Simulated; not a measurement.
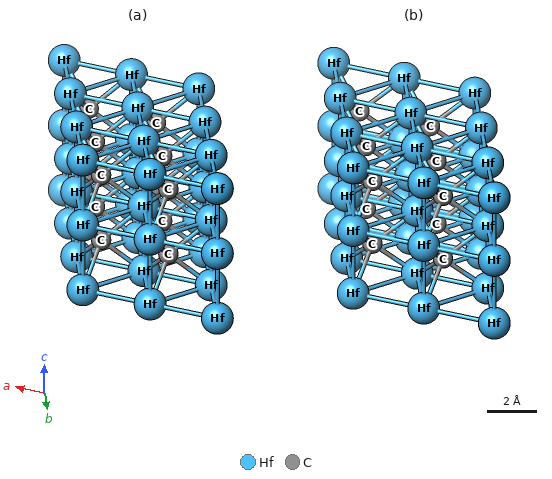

The structure of crystalline HfC (built on the WC type) before (left) and after (right) a relaxation, at one scale.

Style: ball-and-stick. Shown: the cell of the calculation, repeated 2 × 3 × 2 with one cell outlined, from a free direction.

Level of theory: DFT PBEsol, scalar-relativistic, plane waves, PAW. Set-up: plane-wave cutoff 420 eV; k-point mesh 12 × 12 × 10; occupations gaussian; smearing width 0.05 eV; no spin polarisation; cell and atoms relaxed; force threshold 0.01 eV/Å; at most 60 steps.

Describe what moved and what it gained.

Answer. Over 5 accepted moves (7 points after the start) the energy falls by 88.6 meV per atom. All forces vanish by symmetry, so only the cell relaxes. Pressure: 11.96 GPa at the start and 0.00 GPa at the end. The SCF was repeated twice at an unchanged geometry on a basis and grid sized afresh for the cell, which shifted the energy by 2.3 meV per atom at most. The atoms keep their places relative to the cell (all moves are under 0.005 Å). Cell: a = b 3.056 → 3.204 Å (+4.9 %), c 2.982 → 2.884 Å (−3.3 %). Volume +6.3 %. Near-neighbour distances that change, for instance: Hf–Hf 3.056 → 3.204 Å, Hf–Hf 2.982 → 2.884 Å, C–Hf 2.310 → 2.346 Å. Bond angles that change, for instance: Hf–C–Hf 80.4° → 75.9°, Hf–C–Hf 82.8° → 86.2°. The space group stays P-6m2 (No. 187). The run took about 90 core-seconds on a shared host.
